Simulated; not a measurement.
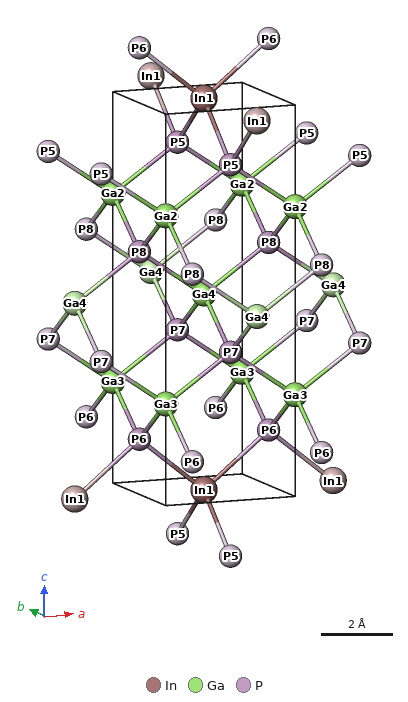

**Figure 1.** The starting structure (ball-and-stick view of the cell of the calculation, seen slightly off an axis; neighbours outside the cell are drawn fainter; atoms are numbered from 1 in the order of the input).

**Geometry relaxation, with input and output: InGa3P4**

InGa3P4 (8 atoms in the cell), computed with DFT PBE, scalar-relativistic, plane waves, PAW, no spin polarisation.

The structure was made by a generator, so it may or may not be a known phase. Figures and captions count atoms from 1; the log counts them from 0 in places.

## The input
```yaml
crystal:
  lattice:
    - [3.9653661, 0.0, 0.0]
    - [0.0, 3.9653661, 0.0]
    - [0.0, 0.0, 11.2880173]
  atoms:
    - { symbol: In, position: [0.5, 0.5, 0.0] }
    - { symbol: Ga, position: [0.0, 0.0, 0.740242] }
    - { symbol: Ga, position: [0.0, 0.0, 0.259758] }
    - { symbol: Ga, position: [0.5, 0.5, 0.5] }
    - { symbol: P, position: [0.5, 0.0, 0.859139] }
    - { symbol: P, position: [0.0, 0.5, 0.140861] }
    - { symbol: P, position: [0.5, 0.0, 0.37995] }
    - { symbol: P, position: [0.0, 0.5, 0.62005] }
basis:
  ecutwfc: 420
kpoints:
  mp_grid: { grid: [8, 8, 4] }
hamiltonian:
  xc: pbe
scf:
  occupations: { method: gaussian, width: 0.02 }
output:
  forces: true
  stress: true
  eigenvalues: true
  write_density: true
  write_potential: true
  elf: true
  volumetric_format: npy
relax:
  adjacent_minimum: "off"
  f_tol: 0.01
  max_steps: 80
  cell: { stress_tol: 0.05 }
```

Command:
```bash
dft run input.yaml --threads 4 --pin off --max-ram 8192MiB --backend cpu --events-out ev --progress --plain --runs-dir out
```

## Output
```
Engine: dft, aarch64-unknown-linux-gnu
Pseudopotentials: kind: paw
Pseudopotential: In, paw, valence charge 13, recommended cutoff 420 eV (normal), In.paw
Pseudopotential: Ga, paw, valence charge 13, recommended cutoff 420 eV (normal), Ga.paw
Pseudopotential: P, paw, valence charge 5, recommended cutoff 420 eV (normal), P.paw
Functional definition: PBE
  parameter kappa = 0.804
  parameter beta = 0.06672455060314922
  exchange = pbe_x(kappa = kappa, mu = beta*pi^2/3)
  correlation = pbe_c(beta = beta)
Crystal: 8 atoms, lattice volume = 177.494 Å³
Basis set: ecut = 420 eV, 3453 PW (Γ), exchange–correlation on 54×54×160 points (8 copies of the dense FFT grid, shifted against one another)
Bands: 44, of which v1, the nominal top of the filled ones, is band 36 counted from 1 (35 counted from 0)
Symmetry: 8 space group operations
Space group: P-4m2 (ITA 115), of the structure as read, at distance tolerance 5.6e-5 Å
k-points: 45 of 256 (time reversal used)
Non-local potential: In, projectors of the file, l = 0: 2, l = 1: 2, l = 2: 2, l = 3: 2
Non-local potential: Ga, projectors of the file, l = 0: 2, l = 1: 2, l = 2: 3, l = 3: 1
Non-local potential: P, projectors of the file, l = 0: 2, l = 1: 2, l = 2: 2
PAW form: soft (Blöchl's): semilocal exchange-correlation on the pseudo side does not see the compensation charge
PAW one-centre angular grid: In, 590 points (default); XC on 64 Gauss nodes
PAW one-centre angular grid: Ga, 590 points (default); XC on 64 Gauss nodes
PAW one-centre angular grid: P, 110 points (default); XC on 64 Gauss nodes
Initial density: superposition of atomic densities (neutral atoms: chi_scale 0, normalization atom), corrected by the library's trained network
Initial wavefunctions: pseudopotential atomic-orbital guess
Functional: x = pbe(κ = 0.804, μ = 0.2195149727645171), c = pbe(β = 0.06672455060314922)
SCF iter   1: F=—  HF=-19972.547308 eV  |F-HF|=—  |Δ(HF+E_count)|=         —  Δρ=1.50e-3  dr2=8.29e-3  ethr=1.77e-3  ⟨swp⟩=8.5  Hψ=8881  notcnv=0  defer=2
preconditioner: auto → Resta (q_TF=auto, 2.347 Å⁻¹)  ε∞=4.0  [insulator: Δε(μ)=1.104 eV  Ē_g=13.625 eV  σ=0.020 eV  W_gap=1.00  n_scr=48 (ndim 8)  ℏωp=23.7 eV  f_vac=0.018  D(μ)=0.00/eV (n_scr^D=0)  ε∞_Penn≈4.0]
SCF iter   2: F=—  HF=-19972.538735 eV  |F-HF|=—  |Δ(HF+E_count)|=   8.57e-3  Δρ=1.05e-3  dr2=2.00e-3  ethr=1.15e-5  ⟨swp⟩=2.5  Hψ=4252  notcnv=0  defer=142
SCF iter   3: F=—  HF=-19972.538433 eV  |F-HF|=—  |Δ(HF+E_count)|=   3.02e-4  Δρ=4.37e-4  dr2=5.64e-4  ethr=2.78e-6  ⟨swp⟩=2.1  Hψ=3484  notcnv=0  defer=142
SCF iter   4: F=—  HF=-19972.538557 eV  |F-HF|=—  |Δ(HF+E_count)|=   1.24e-4  Δρ=1.75e-4  dr2=8.49e-5  ethr=7.83e-7  ⟨swp⟩=2.2  Hψ=2771  notcnv=0  defer=142
SCF iter   5: F=—  HF=-19972.538609 eV  |F-HF|=—  |Δ(HF+E_count)|=   5.23e-5  Δρ=8.58e-5  dr2=1.35e-5  ethr=1.18e-7  ⟨swp⟩=2.0  Hψ=2498  notcnv=0  defer=142
SCF iter   6: F=—  HF=-19972.538629 eV  |F-HF|=—  |Δ(HF+E_count)|=   2.05e-5  Δρ=1.99e-5  dr2=1.33e-6  ethr=1.87e-8  ⟨swp⟩=2.0  Hψ=3457  notcnv=0  defer=142
SCF iter   7: F=—  HF=-19972.538631 eV  |F-HF|=—  |Δ(HF+E_count)|=   1.39e-6  Δρ=7.41e-6  dr2=2.57e-7  ethr=1.85e-9  ⟨swp⟩=2.3  Hψ=3485  notcnv=0  defer=142
SCF iter   8: F=-19972.538631 eV  HF=-19972.538631 eV  |F-HF|=8.31e-9  |Δ(HF+E_count)|=   5.76e-8  Δρ=2.07e-6  dr2=6.45e-9  ethr=1.39e-10  ⟨swp⟩=15.9  Hψ=14981  notcnv=0
SCF 1 converged in 8 iterations: F = -19972.538631 eV  dr2 = 6.45e-9
  greatest PAW one-centre occupation: 0.994 electrons in one spin orbital (limit 2), on the Ga atom at site 1 (counted from 0), in its partial waves of l = 2
relax step   1: F+E_penalty+E_count = -19972.53863088 eV  Δ(F+E_penalty+E_count) = +0.000e0 eV  max|allowed force component| = 2.611e-3 eV/Å  Δτ_max = 0.0000 Å  P = -0.008 GPa  Ω = 177.494 Å³  (8 SCF iters, dr2 threshold 1.00e-7 eV, accepted)
Initial density: handed on by an earlier stage of this run
Initial wavefunctions: pseudopotential atomic-orbital guess (no wavefunctions were taken with the density)
iter 1 solved again at ethr=8.92e-7 eV; its pass at ethr=3.10e-3 eV (dr2=6.42e-4 eV) is discarded
SCF iter   1: F=—  HF=-19972.538634 eV  |F-HF|=—  |Δ(HF+E_count)|=         —  Δρ=4.08e-6  dr2=1.71e-8  ethr=8.92e-7  ⟨swp⟩=3.2  Hψ=13534  notcnv=0
eigensolver tolerance schedule: the retry pair's looser diagonalisation over-reported the residual by 37485.10 of it (diagonalisation noise at an unbounded share of the residual, at the tolerance the schedule requests for it); recorded, not acted on — ethr = c·dr2/N_el stays at c = 1.0e-1
preconditioner: auto → Resta (q_TF=auto, 2.347 Å⁻¹)  ε∞=4.0  [insulator: Δε(μ)=1.109 eV  Ē_g=13.618 eV  σ=0.020 eV  W_gap=1.00  n_scr=48 (ndim 8)  ℏωp=23.7 eV  f_vac=0.012  D(μ)=0.00/eV (n_scr^D=0)  ε∞_Penn≈4.0]
SCF iter   2: F=—  HF=-19972.538631 eV  |F-HF|=—  |Δ(HF+E_count)|=   3.62e-6  Δρ=2.25e-6  dr2=6.86e-9  ethr=2.38e-11  ⟨swp⟩=4.0  Hψ=5717  notcnv=0
SCF iter   3: F=—  HF=-19972.538631 eV  |F-HF|=—  |Δ(HF+E_count)|=   1.88e-9  Δρ=1.23e-6  dr2=2.25e-9  ethr=9.53e-12  ⟨swp⟩=2.0  Hψ=3012  notcnv=0
SCF iter   4: F=—  HF=-19972.538631 eV  |F-HF|=—  |Δ(HF+E_count)|=   3.72e-9  Δρ=4.73e-7  dr2=4.38e-10  ethr=3.13e-12  ⟨swp⟩=3.0  Hψ=3843  notcnv=0
SCF iter   5: F=—  HF=-19972.538631 eV  |F-HF|=—  |Δ(HF+E_count)|=  8.37e-10  Δρ=3.96e-7  dr2=2.22e-10  ethr=1.00e-12  ⟨swp⟩=2.0  Hψ=3586  notcnv=0
SCF iter   6: F=-19972.538631 eV  HF=-19972.538631 eV  |F-HF|=6.18e-11  |Δ(HF+E_count)|=  7.28e-12  Δρ=2.02e-7  dr2=5.00e-11  ethr=1.00e-12  ⟨swp⟩=7.1  Hψ=11642  notcnv=0
SCF 2 converged in 6 iterations: F = -19972.538631 eV  dr2 = 5.00e-11
relax step   2: F+E_penalty+E_count = -19972.53863088 eV  Δ(F+E_penalty+E_count) = -5.679e-9 eV  max|allowed force component| = 2.597e-3 eV/Å  Δτ_max = 0.0000 Å  P = -0.008 GPa  Ω = 177.494 Å³  stress off target by 9.15e-3 GPa  SCF on the basis re-selected at this cell (its energy is not comparable with the rows above)  (6 SCF iters)
```

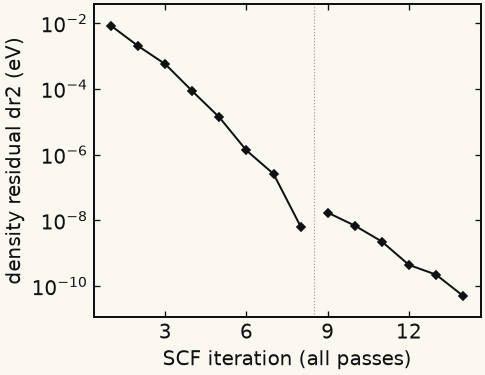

**Figure 2.** Convergence of the self-consistent field: density residual dr2 against the SCF iteration. The dotted lines part the SCF passes of the relaxation: geometry steps, rejected trials and re-solves on a re-selected basis. The passes take 8 and 6 iterations.

```
basis re-selected at this cell: Δ(F+E_penalty+E_count) = -5.679e-9 eV, ΔP = +0.000 GPa vs the last step (what re-selecting the basis moved, of the pressure what is left beyond the Pulay correction that the steps carried, after the strain that the cell walked since its last selection, with what the two solves' SCF thresholds leave and, on support functions, any second-order correction that the steps lacked; it is no measure of the basis error at this ecutwfc). This SCF's stress stands 9.15e-3 GPa from its target on what of the cell is left free (relax.cell.stress_tol is 5.00e-2 GPa) and its largest allowed force component is 2.60e-3 eV/Å (relax.f_tol is 1.00e-2 eV/Å): within both
SCF converged after 6 iterations
Free energy (F): -19972.538631 eV
Harris-Foulkes:  -19972.538631 eV  (|F-HF|=6.18e-11)
Internal energy: -19972.538631 eV  (E = F + TS)
E sigma→0 (E₀):  -19972.538631 eV
Fermi energy:    7.262502 eV
--- Per-component energies (eV) ---
  E_band       = -250.680021
  E_kinetic    = 868.196443
  E_local      = -8143.334035  (includes V_loc(G=0)·N_el)
  E_nonlocal   = 1778.046888
  E_hartree    = 3665.839657
  E_xc         = -666.712775
  E_vxc        = -514.015226  (∫ρ·V_xc dr)
  E_paw        = -12401.289816  (= ΣΔE_a)
  E_vpaw       = -1571.253766  (= ΣTr[D̂ρ^β])
  E_aug_tail   = -0.000292  (compensation charges beyond the density's cutoff)
  E_ewald      = -5073.284700
  E_smearing   = -0.000000  (= −TS)
  E_closure    = 0.000000  (closes the sum)
  Σ components = -19972.538631   (vs F -19972.538631, Δ=0.00e0)
--- Forces (eV/Å), atoms counted from 1 ---
  atom   1  In     0.00000000     0.00000000     0.00000000
  atom   2  Ga     0.00000000     0.00000000     0.00108601
  atom   3  Ga     0.00000000     0.00000000    -0.00108601
  atom   4  Ga     0.00000000     0.00000000     0.00000000
  atom   5  P     -0.00000000     0.00000000     0.00259663
  atom   6  P     -0.00000000     0.00000000    -0.00259663
  atom   7  P     -0.00000000     0.00000000     0.00054727
  atom   8  P     -0.00000000     0.00000000    -0.00054727
  max |Σ_I F_I| component: 5.20e-18 eV/Å
--- Stress (GPa, compression-positive) ---
       -0.009151       0.000000      -0.000000
        0.000000      -0.009151       0.000000
       -0.000000       0.000000      -0.004910
  P = ⅓ Tr σ = -0.0077 GPa (-0.077 kbar)
--- Band table (eV; the first three rows and the last of 45) ---
  k-point 0: bands = ["-7.9232", "-7.8962", "-7.8481", "-7.8328", "-7.8328", "-7.8183", "-7.8183", "-7.7876", "-7.7876", "-7.7832", "-7.7768", "-7.7537", "-7.7477", "-7.7451", "-7.7243", "-7.5818", "-7.4097", "-7.4097", "-7.3382", "-7.3173", "-5.3619", "-4.4831", "-4.2405", "-2.6786", "0.3076", "3.0453", "3.0643", "4.1208", "4.1208", "4.9556", "4.9556", "5.3354", "5.3354", "6.5937", "6.7081", "6.7081", "7.8166", "8.3399", "8.4325", "8.9875", "9.1040", "10.0709", "10.3019", "10.6238"]
  k-point 1: bands = ["-7.9222", "-7.8981", "-7.8470", "-7.8324", "-7.8324", "-7.8189", "-7.8189", "-7.7874", "-7.7874", "-7.7830", "-7.7771", "-7.7537", "-7.7477", "-7.7451", "-7.7243", "-7.5821", "-7.4097", "-7.4097", "-7.3381", "-7.3174", "-5.3104", "-4.7647", "-3.8694", "-2.8846", "0.5844", "2.1125", "4.0372", "4.1656", "4.1656", "4.7361", "4.7361", "5.6311", "5.6311", "5.9959", "6.5515", "6.5515", "8.3047", "8.3540", "8.4254", "9.0397", "9.2548", "9.9132", "10.1095", "10.5271"]
  k-point 2: bands = ["-7.9211", "-7.9002", "-7.8459", "-7.8320", "-7.8320", "-7.8195", "-7.8195", "-7.7872", "-7.7872", "-7.7827", "-7.7774", "-7.7537", "-7.7476", "-7.7452", "-7.7243", "-7.5825", "-7.4097", "-7.4097", "-7.3380", "-7.3174", "-5.2237", "-4.9593", "-3.4197", "-3.2852", "1.2330", "1.2774", "4.2327", "4.2327", "4.5719", "4.5719", "5.0072", "5.0590", "5.9578", "5.9578", "6.2881", "6.2881", "8.3319", "8.3357", "8.9200", "9.1077", "9.4836", "9.5580", "10.0007", "10.2436"]
  k-point 44: bands = ["-7.9241", "-7.9241", "-7.8917", "-7.8917", "-7.7916", "-7.7899", "-7.7873", "-7.7873", "-7.7760", "-7.7748", "-7.7665", "-7.7631", "-7.7573", "-7.7394", "-7.7332", "-7.5070", "-7.5070", "-7.3817", "-7.3516", "-7.2893", "-2.7538", "-2.7538", "-2.5155", "-2.5155", "0.1033", "0.1426", "0.1698", "1.2452", "3.6184", "3.7302", "3.7693", "3.7693", "3.8564", "3.8873", "3.8944", "3.8944", "9.3563", "9.3563", "9.4590", "9.4837", "9.4837", "9.5187", "9.6760", "9.7691"]
--- Relaxed structure (1 steps of the walk, 1 accepted, 1 SCFs on fresh bases) ---
  F+E_penalty+E_count = -19972.53863088 eV   max|allowed force component| = 2.597e-3 eV/Å   (the final SCF, on the basis selected at the relaxed cell)
  cell:  # Å, volume = 177.4942 Å³
    - [3.9653661, 0.0, 0.0]
    - [0.0, 3.9653661, 0.0]
    - [0.0, 0.0, 11.2880173]
  atoms:
    - { symbol: In, position: [0.49999999999999994, 0.49999999999999994, 0.0] }
    - { symbol: Ga, position: [0.0, 0.0, 0.740242] }
    - { symbol: Ga, position: [0.0, 0.0, 0.25975799999999993] }
    - { symbol: Ga, position: [0.49999999999999994, 0.49999999999999994, 0.49999999999999994] }
    - { symbol: P, position: [0.49999999999999994, 0.0, 0.8591389999999999] }
    - { symbol: P, position: [0.0, 0.49999999999999994, 0.14086099999999996] }
    - { symbol: P, position: [0.49999999999999994, 0.0, 0.37994999999999995] }
    - { symbol: P, position: [0.0, 0.49999999999999994, 0.62005] }
```

## Trajectory as extended XYZ (Å, eV, eV/Å), 2 frames, from step=1 to step=2
```
8
Lattice="3.9654 0.0000 0.0000 0.0000 3.9654 0.0000 0.0000 0.0000 11.2880" Properties=species:S:1:pos:R:3:forces:R:3 step=1 energy=-19972.53863 pressure_GPa=-0.01
In    1.9827    1.9827    0.0000    0.0000   0.0000   0.0000
Ga    0.0000    0.0000    8.3559    0.0000   0.0000   0.0011
Ga    0.0000    0.0000    2.9322    0.0000   0.0000  -0.0011
Ga    1.9827    1.9827    5.6440    0.0000   0.0000   0.0000
P     1.9827    0.0000    9.6980    0.0000   0.0000   0.0026
P     0.0000    1.9827    1.5900    0.0000   0.0000  -0.0026
P     1.9827    0.0000    4.2889    0.0000   0.0000   0.0005
P     0.0000    1.9827    6.9991    0.0000   0.0000  -0.0005
8
Lattice="3.9654 0.0000 0.0000 0.0000 3.9654 0.0000 0.0000 0.0000 11.2880" Properties=species:S:1:pos:R:3:forces:R:3 step=2 energy=-19972.53863 pressure_GPa=-0.01
In    1.9827    1.9827    0.0000    0.0000   0.0000   0.0000
Ga    0.0000    0.0000    8.3559    0.0000   0.0000   0.0011
Ga    0.0000    0.0000    2.9322    0.0000   0.0000  -0.0011
Ga    1.9827    1.9827    5.6440    0.0000   0.0000   0.0000
P     1.9827    0.0000    9.6980    0.0000   0.0000   0.0026
P     0.0000    1.9827    1.5900    0.0000   0.0000  -0.0026
P     1.9827    0.0000    4.2889    0.0000   0.0000   0.0005
P     0.0000    1.9827    6.9991    0.0000   0.0000  -0.0005
```

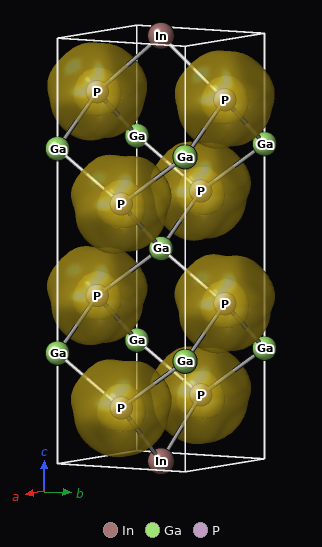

**Figure 3.** Isosurface of the ELF at 0.65 (yellow), seen at an oblique angle. Core shells and regions of very low density are left out. Sticks mark near contacts. The outline is the cell set on symmetry axes. Profiles from the grid: Ga–P (2.39 Å): the ELF is about 0.75 at the midpoint. In–P (2.54 Å): the ELF is about 0.55 at the midpoint. The fields are those of the smooth PAW valence density.

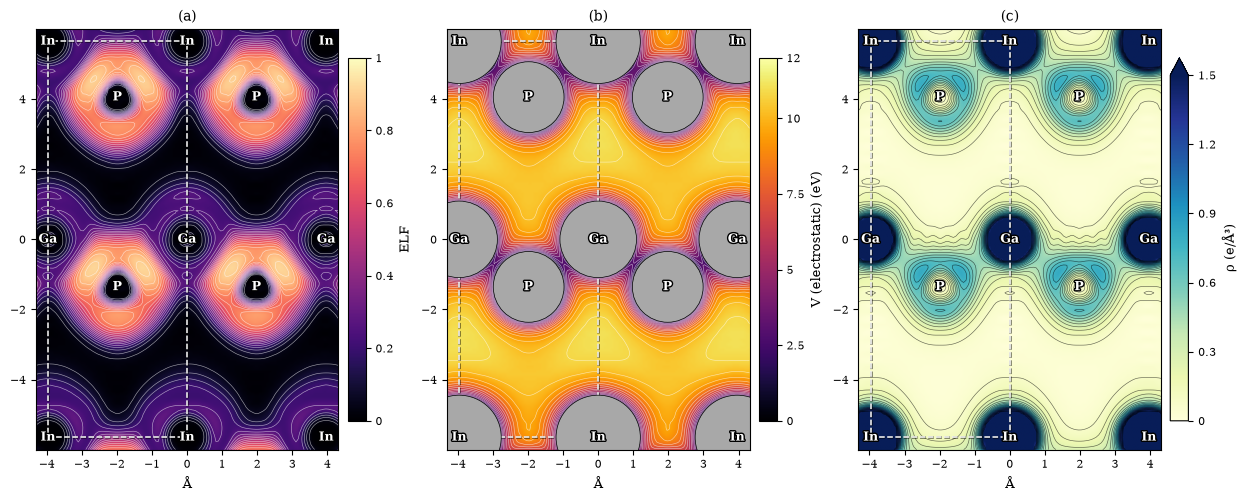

**Figure 4.** (a) ELF; (b) electrostatic potential (local pseudopotential plus Hartree) felt by an electron; (c) valence pseudo-density on the (100) plane of the conventional cell. Grey discs, where drawn, cover atomic cores. The section cuts through In, Ga and P sites. Ga–P (2.40 Å): the density is about 0.52 e/Å³ at the midpoint; the ELF is about 0.75 at the midpoint. In–P (2.54 Å): ρ at the midpoint is about 0.46 e/Å³; the ELF is about 0.55 at the midpoint. The density dies away to nearly zero in the voids. Outside the cores the potential energy rises away from the atoms and is highest about 2.4 Å from the nearest atoms; outside the discs it spans about 10 eV, and its zero is arbitrary.

## Summary

| quantity | value |
| --- | --- |
| outcome | converged |
| space group (tolerance 0.01 Å) | P-4m2 (115) |
| electrons treated | 72 |
| free energy | −19972.5386 eV |
| Fermi energy | 7.263 eV |
| gap on the k-point mesh | 1.11 eV |
| pressure | −0.01 GPa |
| final volume | 177.49 Å³ |
| largest force (length of the vector) at the end | 0.003 eV/Å |
| final cell | a = 3.965 Å, b = 3.965 Å, c = 11.288 Å, α = 90.00°, β = 90.00°, γ = 90.00° |
| hardware | 4 threads of Arm Neoverse V2, 24 GiB of memory available, shared host |
| wall time | 21 s (CPU time 83 s) |
| peak memory | 0.64 GiB |
